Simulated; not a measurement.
System: InGaN2 (ordered alloy on zincblende lattice), space group R3m (No. 160), 4 atoms in the primitive cell, relaxed with r2SCAN; a = 3.354 Å, c = 16.571 Å (hexagonal axes). Starting point: PBE, built-in PAW set, no spin polarisation, no spin-orbit coupling, 6×6×6 k mesh, 420 eV cutoff, fixed occupations. Many-body step: G0W0 with empty bands 122, screening cutoff 100 eV and frequency treatment contour deformation.

In PBE the smallest gap over these k points is 0.22 eV, with direct gaps of 0.22 eV at Γ, 2.72 eV at Z and 3.71 eV at F.

Q: What does G0W0 give?

A: Over the k points that were corrected, the smallest gap goes from 0.22 eV in PBE (direct at Γ) to 0.64 eV in G0W0 (direct at Γ), a change of +0.42 eV. Counted from the valence top, the lowest empty level moves by +0.42 eV at Γ, +0.59 eV at Z and +0.27 eV at F; over the 13 points that were corrected the shifts run from +0.27 to +0.63 eV: a spread of 0.36 eV on a mean of 0.51 eV, so one scissor shift doesn't describe this level. Only two empty levels a point were corrected, so a higher one could drop under them. The top filled level also moves against the valence top, by −0.16 eV at L. Down to 2.2 eV under the top, the filled levels drop by about 0.09 eV more for each eV of depth, so the valence band is stretched by about 9 %.

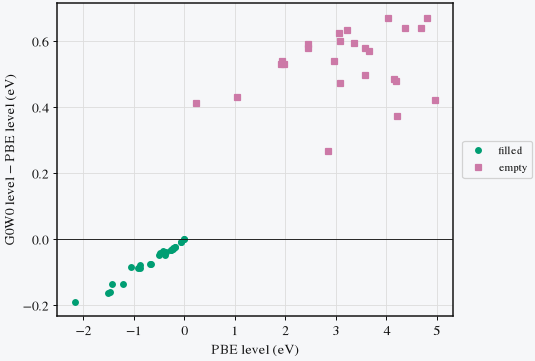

Change of each level from PBE to G0W0 against its PBE energy, both sets counted from their own valence top.

| k point | PBE direct gap (eV) | G0W0 direct gap (eV) |
| --- | --- | --- |
| Γ | 0.22 | 0.64 |
| Z | 2.72 | 3.34 |
| F | 3.71 | 4.07 |

The filled d shell of Ga and In makes such GW gaps lie low. The GW screening of so narrow a gap isn't settled on this k mesh. The k mesh is thin for GW. The cell was built by a generator and needn't be a form met in nature. Bands, cutoffs and mesh are finite, so these values aren't at the basis limit.

Run time: the run behind this (4 atoms in its input) took 25 s on one NVIDIA H100 GPU, with 2 threads of AMD EPYC 7R13 (Zen 3). The host was shared with other jobs. The program was a development build.
